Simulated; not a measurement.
# Band-structure calculation of K2Se

- system: K2Se (3 atoms in the cell)
- method: DFT, r2SCAN, plane waves, PAW, no spin polarisation

The structure was built on a prototype by a generator. The geometry comes from this level: r2SCAN (a point of a series of strains). Figures and captions count atoms from 1; the log counts them from 0 in places.

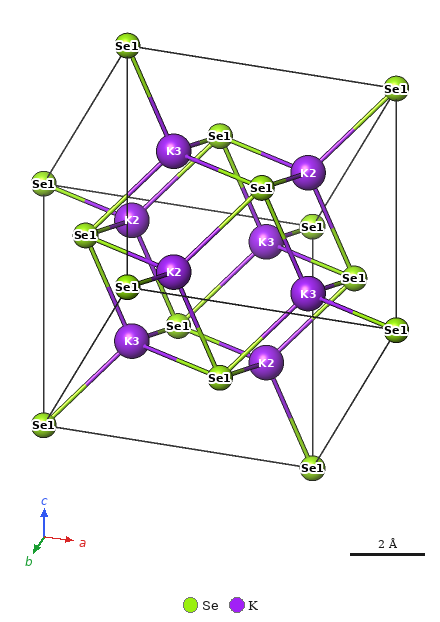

The structure (ball-and-stick view of the cell 4 times as large as that of the calculation, set on its symmetry axes, seen at an oblique angle; atoms are numbered from 1 in the order of the input). An atom can appear more than once, as a periodic image. Near neighbours in the periodic cell (some may lie outside the picture): Se has 8 K at 3.33 Å; K has 4 Se at 3.33 Å.

Results in brief

```json
{"quantity": "outcome", "value": "converged"}
{"quantity": "space group (tolerance 0.01 Å)", "value": "Fm-3m (225)"}
{"quantity": "electrons treated", "value": "34"}
{"quantity": "free energy", "value": "−8566.9824 eV"}
{"quantity": "Fermi energy", "value": "2.540 eV"}
{"quantity": "gap on the k-point mesh", "value": "2.54 eV"}
{"quantity": "pressure", "value": "0.01 GPa"}
{"quantity": "largest force (length of the vector)", "value": "under 0.001 eV/Å"}
{"quantity": "hardware", "value": "4 threads of Arm Neoverse V2, 24 GiB of memory available, shared host"}
{"quantity": "wall time", "value": "2.7 s (CPU time 8.9 s)"}
{"quantity": "peak memory", "value": "0.63 GiB"}
```

The input
```yaml
crystal:
  lattice:
    - [0.0, 3.8404985352, 3.8404985352]
    - [3.8404985352, 0.0, 3.8404985352]
    - [3.8404985352, 3.8404985352, 0.0]
  atoms:
    - { symbol: Se, position: [0.0, 0.0, 0.0] }
    - { symbol: K, position: [0.25, 0.25, 0.25] }
    - { symbol: K, position: [0.75, 0.75, 0.75] }
kpoints:
  mp_grid: { grid: [6, 6, 6] }
  band_path:
    path:
      - [0.0, 0.0, 0.0]
      - [0.5, 0.0, 0.5]
      - [0.625, 0.25, 0.625]
      - [0.375, 0.375, 0.75]
      - [0.5, 0.5, 0.5]
      - [0.5, 0.25, 0.75]
      - [0.0, 0.5, 0.5]
    npoints: 1
hamiltonian:
  xc: r2scan
scf:
  occupations: { method: fixed }
  n_extra_bands: 4
output:
  forces: true
  stress: true
  eigenvalues: true
  write_density: true
  write_potential: true
  elf: true
  volumetric_format: npy
```

Run as:
```bash
dft run input.yaml --threads 4 --pin off --max-ram 4608MiB --backend cpu --events-out ev --progress --plain --runs-dir out
```

The program's output
```
scf.n_extra_bands = 4 over 17 filled bands (N_el = 34.0): the run solves 21 bands
Engine: dft, aarch64-unknown-linux-gnu
Pseudopotentials: kind: paw
Pseudopotential: Se, paw, valence charge 16, recommended cutoff 500 eV (meta_gga), Se.paw
Pseudopotential: K, paw, valence charge 9, recommended cutoff 500 eV (meta_gga), K.paw
Functional definition: r2SCAN
  parameter k0 = 0.174
  parameter k1 = 0.065
  parameter a1 = 4.9479
  exchange = r2scan_x(k0 = k0, k1 = k1, a1 = a1)
  correlation = r2scan_c
Crystal: 3 atoms, lattice volume = 113.290 Å³
Basis set: ecut = 500 eV, 2891 PW (Γ), exchange–correlation on 160×160×160 points (64 copies of the dense FFT grid, shifted against one another)
Bands: 21, of which v1, the nominal top of the filled ones, is band 17 counted from 1 (16 counted from 0)
Symmetry: 48 space group operations
Space group: Fm-3m (ITA 225), of the structure as read, at distance tolerance 4.8e-5 Å
k-points: 16 of 216
Non-local potential: Se, projectors of the file, l = 0: 2, l = 1: 2, l = 2: 3, l = 3: 1
Non-local potential: K, projectors of the file, l = 0: 3, l = 1: 2, l = 2: 2
PAW form: soft (Blöchl's): semilocal exchange-correlation on the pseudo side does not see the compensation charge
PAW frozen core: Se, regenerated for the run's functional (the file was generated under x = pbe(κ = 0.804, μ = 0.2195149727645171), c = pbe(β = 0.06672455060314922))
PAW frozen core: K, regenerated for the run's functional (the file was generated under x = pbe(κ = 0.804, μ = 0.2195149727645171), c = pbe(β = 0.06672455060314922))
PAW one-centre angular grid: Se, 590 points (default); XC on 160 Gauss nodes
PAW one-centre angular grid: K, 302 points (default); XC on 160 Gauss nodes
Initial density: superposition of atomic densities (neutral atoms: chi_scale 0, normalization atom), corrected by the library's trained network
Initial wavefunctions: pseudopotential atomic-orbital guess
Functional: x = r2scan, c = r2scan; τ floored in thin density (d = 2e-4 eV/Å³)
SCF iter   1: F=—  HF=-8566.965119 eV  |F-HF|=—  |Δ(HF+E_count)|=         —  Δρ=3.76e-3  dr2=2.51e-2  dr2_τ=5.20e-3  ethr=1.77e-3  ⟨swp⟩=4.8  Hψ=1473  notcnv=0  defer=28
preconditioner: auto → none  [insulator: Δε(μ)=2.702 eV  Ē_g=14.694 eV  n_scr=14 (ndim 8)  ℏωp=15.6 eV  f_vac=0.192  ε∞_Penn≈2.1]
SCF iter   2: F=—  HF=-8566.982298 eV  |F-HF|=—  |Δ(HF+E_count)|=   1.72e-2  Δρ=1.61e-3  dr2=2.24e-3  dr2_τ=4.38e-4  ethr=7.38e-5  ⟨swp⟩=3.3  Hψ=788  notcnv=0  defer=29
SCF iter   3: F=—  HF=-8566.982175 eV  |F-HF|=—  |Δ(HF+E_count)|=   1.23e-4  Δρ=7.70e-4  dr2=2.85e-4  dr2_τ=1.90e-5  ethr=6.59e-6  ⟨swp⟩=2.6  Hψ=570  notcnv=0  defer=29
SCF iter   4: F=—  HF=-8566.982352 eV  |F-HF|=—  |Δ(HF+E_count)|=   1.77e-4  Δρ=1.45e-4  dr2=1.13e-5  dr2_τ=3.25e-6  ethr=8.37e-7  ⟨swp⟩=2.8  Hψ=521  notcnv=0  defer=29
SCF iter   5: F=—  HF=-8566.982359 eV  |F-HF|=—  |Δ(HF+E_count)|=   7.21e-6  Δρ=1.50e-5  dr2=2.01e-7  dr2_τ=2.12e-8  ethr=3.32e-8  ⟨swp⟩=2.9  Hψ=601  notcnv=0  defer=5
SCF iter   6: F=-8566.982360 eV  HF=-8566.982360 eV  |F-HF|=5.38e-9  |Δ(HF+E_count)|=   3.56e-7  Δρ=1.92e-6  dr2=3.12e-9  dr2_τ=7.53e-10  ethr=2.94e-10  ⟨swp⟩=11.4  Hψ=2512  notcnv=0
SCF 1 converged in 6 iterations: F = -8566.982360 eV  dr2 = 3.12e-9
  greatest PAW one-centre occupation: 1.000 electrons in one spin orbital (limit 2), on the Se atom at site 0 (counted from 0), in its partial waves of l = 2
```

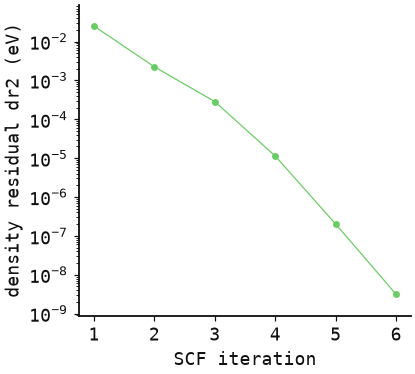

Convergence of the self-consistent field: density residual dr2 against the SCF iteration. The residual falls at every step.

```
NSCF: frozen V_eff on 7 k-points
SCF converged after 6 iterations
Free energy (F): -8566.982360 eV
Harris-Foulkes:  -8566.982360 eV  (|F-HF|=5.38e-9)
Internal energy: -8566.982360 eV  (E = F + TS)
E sigma→0 (E₀):  -8566.982360 eV
Fermi energy:    2.540338 eV
--- Per-component energies (eV) ---
  E_band       = -671.551683
  E_kinetic    = 628.041779
  E_local      = -4285.568460  (includes V_loc(G=0)·N_el)
  E_nonlocal   = -570.389475
  E_hartree    = 1925.984582
  E_xc         = -367.188912
  E_vxc        = -479.762498  (∫ρ·V_xc dr)
  E_paw        = -3500.832978  (= ΣΔE_a)
  E_vpaw       = 156.530563  (= ΣTr[D̂ρ^β])
  E_aug_tail   = -0.000212  (compensation charges beyond the density's cutoff)
  E_vtau       = 27.628575  (kinetic-family band-sum trace: ∫τ·v_τ [+ j·A + Jᵃ·Aᵃ] dr)
  E_ewald      = -2394.871543
  E_core_change = -2.157140  (= ΣΔE_core)
  E_smearing   = -0.000000  (= −TS)
  E_closure    = -0.000000  (closes the sum)
  Σ components = -8566.982360   (vs F -8566.982360, Δ=0.00e0)
--- Forces (eV/Å), atoms counted from 1 ---
  atom   1  Se    -0.00000000     0.00000000     0.00000000
  atom   2  K      0.00000000    -0.00000000     0.00000000
  atom   3  K     -0.00000000    -0.00000000    -0.00000000
  max |Σ_I F_I| component: 4.63e-18 eV/Å
--- Stress (GPa, compression-positive) ---
        0.008196       0.000000      -0.000000
        0.000000       0.008196      -0.000000
       -0.000000      -0.000000       0.008196
  P = ⅓ Tr σ = 0.0082 GPa (0.082 kbar)
--- Band table (eV; the first three rows and the last of 16) ---
  k-point 0: bands = ["-42.9708", "-42.9708", "-42.9708", "-42.9690", "-42.9690", "-27.9773", "-27.9246", "-10.7773", "-10.7773", "-10.7773", "-10.6038", "-10.6038", "-10.6038", "-7.8299", "2.4076", "2.4076", "2.4076", "5.0846", "8.3567", "8.3567", "10.3845"]
  k-point 1: bands = ["-42.9708", "-42.9708", "-42.9708", "-42.9690", "-42.9690", "-27.9736", "-27.9279", "-10.7734", "-10.7671", "-10.7671", "-10.6373", "-10.6168", "-10.6168", "-7.7854", "2.2164", "2.4331", "2.4331", "5.6276", "8.3574", "8.3574", "9.7349"]
  k-point 2: bands = ["-42.9708", "-42.9708", "-42.9708", "-42.9690", "-42.9690", "-27.9636", "-27.9373", "-10.7739", "-10.7383", "-10.7383", "-10.6926", "-10.6511", "-10.6511", "-7.7007", "1.9795", "2.4841", "2.4841", "6.6475", "8.4343", "8.4343", "8.6054"]
  k-point 15: bands = ["-42.9708", "-42.9708", "-42.9708", "-42.9690", "-42.9690", "-27.9544", "-27.9457", "-10.9313", "-10.8363", "-10.7629", "-10.6396", "-10.5709", "-10.5595", "-7.6170", "1.9907", "2.3491", "2.5242", "6.3108", "8.3572", "9.0303", "9.5079"]
```

File bands.tsv
```
# k_distance	band_0	band_1	band_2	band_3	band_4	band_5	band_6	band_7	band_8	band_9	band_10	band_11	band_12	band_13	band_14	band_15	band_16	band_17	band_18	band_19	band_20
# fermi_ev = 2.540338
# lock_threshold_ev = 1e-6
# [0, 0, 0] at k_distance = 0.000000
# [0.5, 0, 0.5] at k_distance = 0.818017
# [0.625, 0.25, 0.625] at k_distance = 1.107230
# [0.375, 0.375, 0.75] at k_distance = 1.608161
# [0.5, 0.5, 0.5] at k_distance = 2.109092
# [0.5, 0.25, 0.75] at k_distance = 2.687517
# [0, 0.5, 0.5] at k_distance = 3.602087
# levels_relative_to = fermi_ev
# free_energy_ev = -8566.982360
# largest_residual_norms_ev = 4.003e-4 3.755e-4 4.140e-4 3.483e-4 3.297e-4 1.235e-3 1.343e-3 1.235e-3 2.938e-4 1.193e-3 2.807e-4 3.218e-4 2.965e-4 4.036e-4 1.303e-3 5.428e-4 5.510e-4 1.142e-3 7.994e-4 1.051e-3 9.757e-4
0.000000	-45.511181	-45.511181	-45.511181	-45.509308	-45.509308	-30.517660	-30.464917	-13.317631	-13.317631	-13.317631	-13.144163	-13.144163	-13.144163	-10.370281	-0.132746	-0.132746	-0.132746	2.544268	5.816362	5.816362	7.844153
0.818017	-45.511184	-45.511177	-45.511177	-45.509309	-45.509307	-30.499124	-30.481604	-13.484057	-13.363459	-13.363459	-13.116741	-13.116741	-13.094255	-10.158301	-0.719801	0.000000	0.000000	3.586539	5.557759	6.997894	7.107786
1.107230	-45.511182	-45.511179	-45.511178	-45.509308	-45.509307	-30.494031	-30.486763	-13.463835	-13.344112	-13.331750	-13.153537	-13.146628	-13.100923	-10.160985	-0.535458	-0.217449	-0.003079	3.849950	5.733303	6.703065	6.849568
1.608161	-45.511182	-45.511179	-45.511178	-45.509308	-45.509307	-30.494031	-30.486763	-13.463835	-13.344112	-13.331750	-13.153537	-13.146628	-13.100923	-10.160985	-0.535458	-0.217449	-0.003079	3.849950	5.733303	6.703065	6.849568
2.109092	-45.511181	-45.511179	-45.511179	-45.509308	-45.509308	-30.490658	-30.490623	-13.324440	-13.249109	-13.240938	-13.240938	-13.231919	-13.231919	-10.200791	-0.636902	-0.030761	-0.030761	4.941223	5.092084	5.974930	5.974930
2.687517	-45.511180	-45.511180	-45.511177	-45.509308	-45.509307	-30.490377	-30.490377	-13.466649	-13.381890	-13.242067	-13.242067	-13.106577	-13.104463	-10.157075	-0.373848	-0.373848	-0.021443	3.840676	6.115269	6.115269	6.763280
3.602087	-45.511184	-45.511177	-45.511177	-45.509309	-45.509307	-30.499124	-30.481604	-13.484057	-13.363459	-13.363459	-13.116741	-13.116741	-13.094255	-10.158301	-0.719801	0.000000	0.000000	3.586539	5.557759	6.997894	7.107786
```

File rho_z.tsv
```
# z_ang	rho[e/angstrom^3]
# format = dft-planar-average/11
# lattice	0.000000000	3.840498535	3.840498535
# lattice	3.840498535	0.000000000	3.840498535
# lattice	3.840498535	3.840498535	0.000000000
# sites	3
# site	34	0.000000000	0.000000000	0.000000000
# site	19	1.920249268	1.920249268	1.920249268
# site	19	5.760747803	5.760747803	5.760747803
0.000000	8.112088e-1
0.135782	7.500052e-1
0.271564	6.060522e-1
0.407346	4.582280e-1
0.543129	3.592782e-1
0.678911	3.161213e-1
0.814693	3.103457e-1
0.950475	3.206498e-1
1.086257	3.312098e-1
1.222039	3.337147e-1
1.357821	3.266547e-1
1.493603	3.100730e-1
1.629386	2.828259e-1
1.765168	2.447387e-1
1.900950	1.988190e-1
2.036732	1.512485e-1
2.172514	1.087411e-1
2.308296	7.564602e-2
2.444078	5.324118e-2
2.579860	4.071386e-2
2.715643	3.673394e-2
2.851425	4.071386e-2
2.987207	5.324118e-2
3.122989	7.564602e-2
3.258771	1.087411e-1
3.394553	1.512485e-1
3.530335	1.988190e-1
3.666117	2.447387e-1
3.801900	2.828259e-1
3.937682	3.100730e-1
4.073464	3.266547e-1
4.209246	3.337147e-1
4.345028	3.312098e-1
4.480810	3.206498e-1
4.616592	3.103457e-1
4.752374	3.161213e-1
4.888157	3.592782e-1
5.023939	4.582280e-1
5.159721	6.060522e-1
5.295503	7.500052e-1
```

File v_z.tsv
```
# z_ang	v_es[eV]	v_tot[eV]
# format = dft-planar-average/11
# xc	r2scan
# density_cutoff_ev	2000
# datasets	Se=:simpson_from_first_knot:soft:shift=0	K=:simpson_from_first_knot:soft:shift=0
# lattice	0.000000000	3.840498535	3.840498535
# lattice	3.840498535	0.000000000	3.840498535
# lattice	3.840498535	3.840498535	0.000000000
# sites	3
# site	34	0.000000000	0.000000000	0.000000000
# site	19	1.920249268	1.920249268	1.920249268
# site	19	5.760747803	5.760747803	5.760747803
0.000000	3.142803e0	-5.373917e0
0.135782	3.097548e0	-5.469485e0
0.271564	2.942416e0	-5.736227e0
0.407346	2.661235e0	-6.163754e0
0.543129	2.290538e0	-6.645130e0
0.678911	1.926590e0	-7.073153e0
0.814693	1.688317e0	-7.356518e0
0.950475	1.641614e0	-7.362741e0
1.086257	1.741689e0	-7.168031e0
1.222039	1.877354e0	-6.841626e0
1.357821	2.002502e0	-6.451119e0
1.493603	2.170056e0	-5.984557e0
1.629386	2.424033e0	-5.317783e0
1.765168	2.773895e0	-4.514318e0
1.900950	3.212641e0	-3.432611e0
2.036732	3.708828e0	-2.192218e0
2.172514	4.205879e0	-1.311041e0
2.308296	4.633075e0	-6.968478e-1
2.444078	4.934337e0	-1.047076e-1
2.579860	5.094283e0	4.012417e-1
2.715643	5.139932e0	6.238139e-1
2.851425	5.094283e0	4.012417e-1
2.987207	4.934337e0	-1.047076e-1
3.122989	4.633075e0	-6.968478e-1
3.258771	4.205879e0	-1.311041e0
3.394553	3.708828e0	-2.192218e0
3.530335	3.212641e0	-3.432611e0
3.666117	2.773895e0	-4.514318e0
3.801900	2.424033e0	-5.317783e0
3.937682	2.170056e0	-5.984557e0
4.073464	2.002502e0	-6.451119e0
4.209246	1.877354e0	-6.841626e0
4.345028	1.741689e0	-7.168031e0
4.480810	1.641614e0	-7.362741e0
4.616592	1.688317e0	-7.356518e0
4.752374	1.926590e0	-7.073153e0
4.888157	2.290538e0	-6.645130e0
5.023939	2.661235e0	-6.163754e0
5.159721	2.942416e0	-5.736227e0
5.295503	3.097548e0	-5.469485e0
```

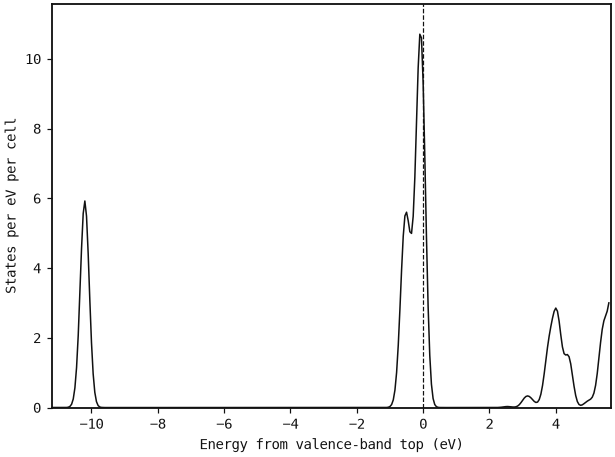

Density of states (the curve is built from the levels of the k mesh with Gaussians 0.3 eV wide, which also blur the band edges), with energies from the valence-band top. There is a gap of 2.54 eV on the k-point mesh. Small ripples come from the finite k-point mesh.

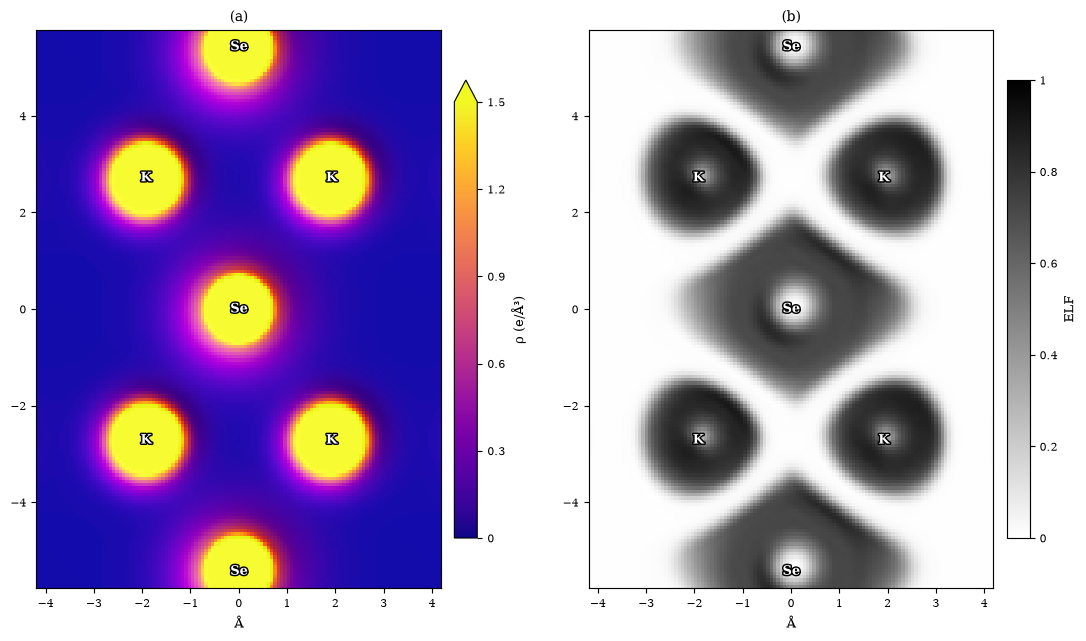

(a) valence electron density; (b) ELF on the (011) plane of the conventional cell. The section cuts through Se and K sites. K–Se (3.33 Å): ρ at the midpoint is about 0.1 e/Å³, with its minimum of 0.08 e/Å³ about 1.5 Å from K; the ELF peaks at about 0.80 in the valence shell of Se, 0.9 Å from its nucleus, and drops to about 0.05 between the two atoms, as expected for two separate closed shells. Away from the nuclei the density in this plane falls to 0.003 e/Å³ at its lowest. The strong features right at K lie inside the PAW spheres (semicore, d or f shells) and say nothing about bonding. The fields are those of the smooth PAW valence density.

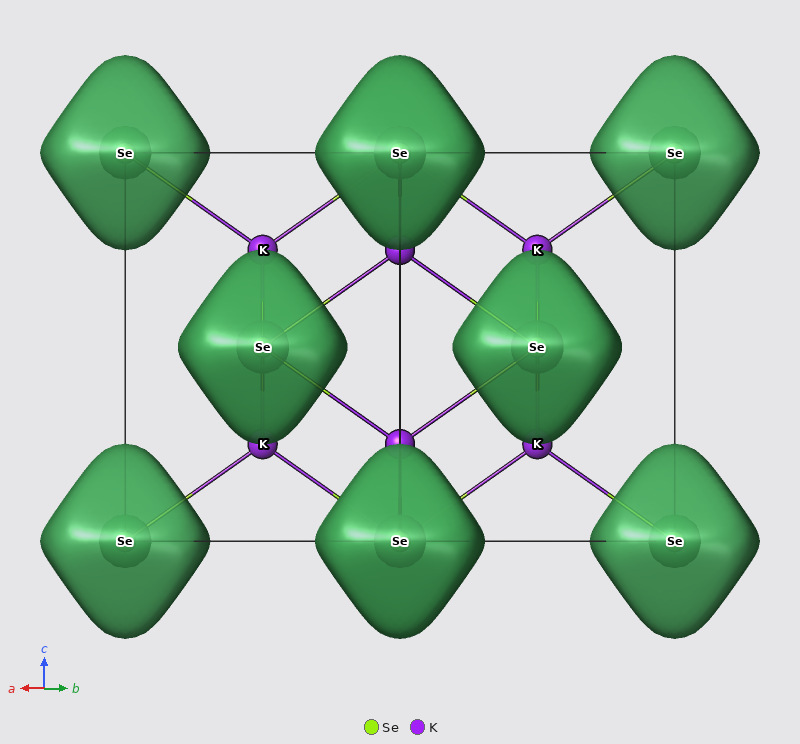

Isosurface of the electron localisation function at 0.6 (green), seen along [110]. Core shells and regions of very low density are left out. Sticks mark near contacts. The outline is the cell set on symmetry axes. Values along the shortest contacts: K–Se (3.33 Å): the ELF peaks at about 0.80 in the valence shell of Se, 0.9 Å from its nucleus, and drops to about 0.05 between the two atoms, which marks ionic bonding with no shared pair.
